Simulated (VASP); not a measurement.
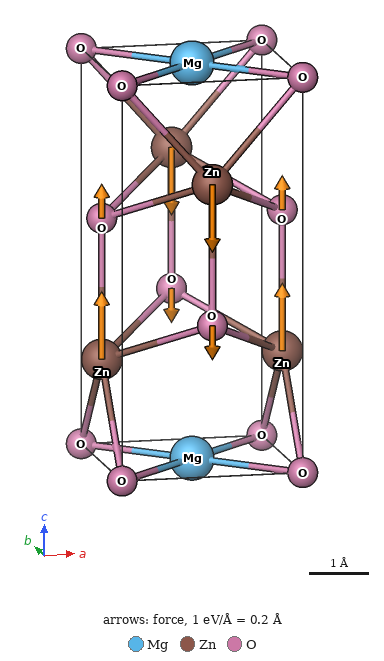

Starting geometry of a crystal of MgZn₂O₃ (a generated structure, set up in P-4m2) with the computed forces as orange arrows. The picture is a ball-and-stick view of the cell of the calculation, seen slightly off an axis.

The run lets cell and atoms move.

All numbers below come from VASP, Kohn-Sham DFT of a periodic cell, PBE, VASP PAW PBE potentials, recommended.

Input
```
SYSTEM = MgZn2O3
ALGO     = Fast           ! electronic algorithm
EDIFF    = 1E-4           ! SCF threshold, eV
EDIFFG   = -0.08          ! ionic threshold
ENCUT    = 520            ! plane-wave cutoff, eV
GGA      = PE             ! functional
IBRION   = 2              ! ionic algorithm
ISIF     = 3              ! what is computed and relaxed
ISMEAR   = 0              ! smearing method
LASPH    = .True.         ! aspherical terms in the spheres
LCHARG   = .False.        ! write CHGCAR
LREAL    = .False.        ! projectors in reciprocal space
LWAVE    = .False.        ! write WAVECAR
NELM     = 60             ! most SCF steps
NSW      = 24             ! ionic steps
PREC     = Normal         ! precision mode
SIGMA    = 0.15           ! smearing width, eV
```

Run as
```bash
cat potpaw_PBE.64/Mg/POTCAR potpaw_PBE.64/Zn/POTCAR potpaw_PBE.64/O/POTCAR > POTCAR
mpirun -np 1 vasp_std > vasp.out
```

Question: Is this structure relaxed? If not, where do the atoms go?

Answer: It isn't relaxed: the largest force vector, on Zn atoms, is 5.98 eV/Å. The atoms end up moving mostly along the starting forces (cosine between the two patterns 0.97). After 12 geometry steps the energy has fallen by 938 meV per atom. The largest force component goes from 6 to 0.018 eV/Å. The pressure goes from −6.97 to −0.04 GPa. The largest moves relative to the cell, 0.84 Å, are those of Zn atoms. By element the largest moves are Zn 0.84 Å, O 0.18 Å. Mg stays in place. The drawn cell changes as follows: a = b 3.152 → 2.900 Å (−8.0 %), c 6.879 → 8.182 Å (+18.9 %); the volume changes by +0.7 %. Near-neighbour distances that change, for instance: Mg–Zn 2.388 → 3.311 Å, O–Zn 2.388 → 3.311 Å, O–Zn 2.380 → 2.051 Å, O–Zn 2.455 → 2.256 Å. The space group stays P-4m2 (No. 115).

Cost: the PBE cell relaxation behind this (6 atoms in its input) needed 56 s (wall time) on one MPI rank of Intel Xeon 6975P-C (Granite Rapids). The host was shared with other jobs.
